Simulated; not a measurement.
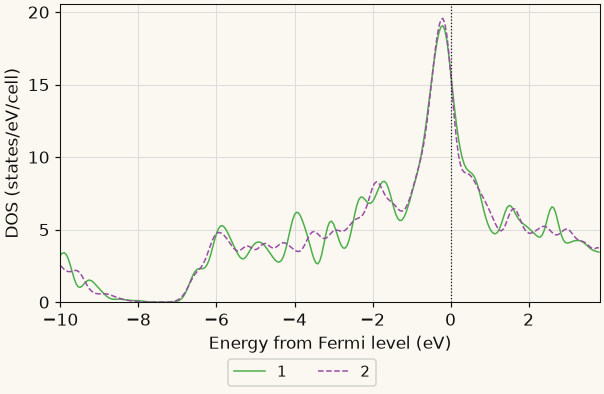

Densities of states of two runs on FeAs2, space group P6_422, 9 atoms in the cell, each from its own Fermi level, built from the levels of each run's k mesh with Gaussians 0.4 eV wide, which blur the band edges.

Base run: DFT with r2SCAN, PAW plane waves, Ueff = 3.95 eV on As p, no spin polarisation, 4×4×3 k mesh, 500 eV cutoff, Gaussian smearing of 0.013 eV.

The second run changes kpoints.mp_grid.grid from [4, 4, 3] to [6, 6, 4], scf.occupations.method from gaussian to methfessel_paxton and scf.occupations.width from 0.0128 eV to 0.001 eV.

**Which curve is the changed run?**

Curve 2. Both runs have no gap on their mesh. The finer mesh has more levels, so its curve is smoother. The free energy rises by 2.9 meV an atom.

On the base run: The run has no spin polarisation, so a magnetic state may lie lower. The structure was built from a prototype or by substitution, so it need not be a known phase. The atoms aren't at rest in this cell (largest force 0.6 eV/Å), so the relaxed material can differ.

Run times: of two timed runs behind this (inputs of 9 atoms), the shorter took 13 s of wall time and the longer 35 s, on one thread of AMD EPYC 9R45 (Zen 5). The hosts were shared, so the times are rough. The program was a development build.
